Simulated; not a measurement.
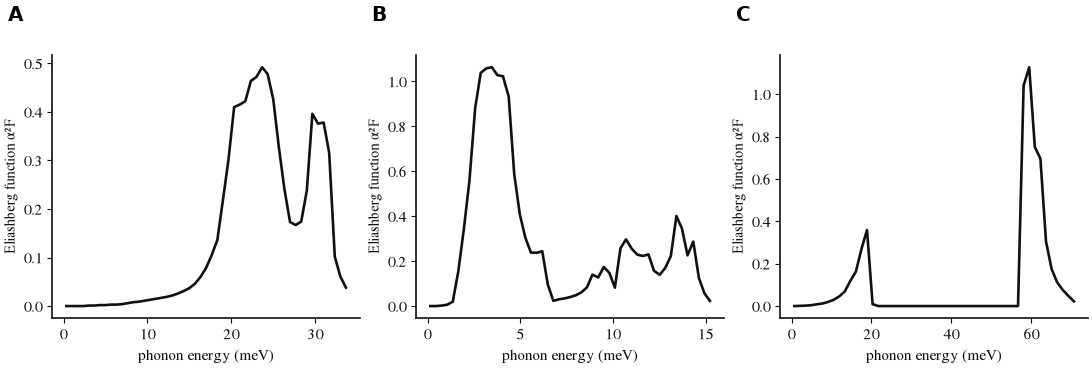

Each panel shows the Eliashberg function α²F against phonon energy for one of these solids: CdTe, Fm-3m (No. 225), 27.0 Å³/atom; HfB, Fm-3m (No. 225), 13.7 Å³/atom; Mo, Im-3m (No. 229), 15.3 Å³/atom.

Computed with an electronic-structure code: plane-wave density functional theory, PAW datasets, Methfessel-Paxton smearing 0.2 eV: Eliashberg function alpha2F from a displaced supercell, averaged over each step of the axis. Level: PBEsol, no spin polarisation.

Question: Which panel belongs to which solid?

Answer: A is Mo (Eliashberg function α²F from 0.000 to 0.492); B is CdTe (Eliashberg function α²F from 0.000 to 1.063); C is HfB (Eliashberg function α²F from 0.000 to 1.127).

For CdTe, limits of the calculation: no spin-orbit coupling, which matters for these elements; not converged in the fine mesh; small supercell, couplings not converged in it.

For HfB, limits of the calculation: no spin-orbit coupling, which matters for these elements; not converged in the fine mesh; small supercell, couplings not converged in it.

For Mo, limits of the calculation: not converged in the fine mesh; small supercell, couplings not converged in it.

Run times: 3 timed runs behind this (PBEsol phonon) took 84 s to 2.4 min of wall time each, on 8 threads of various Arm Neoverse and Intel Xeon processors. Launch command: `dft run input.yaml --threads 8 --pin off --max-ram 15360MiB --backend cpu --events-out ev --progress --plain --runs-dir out`. The hosts were shared, so the times are rough. The program was a development build.
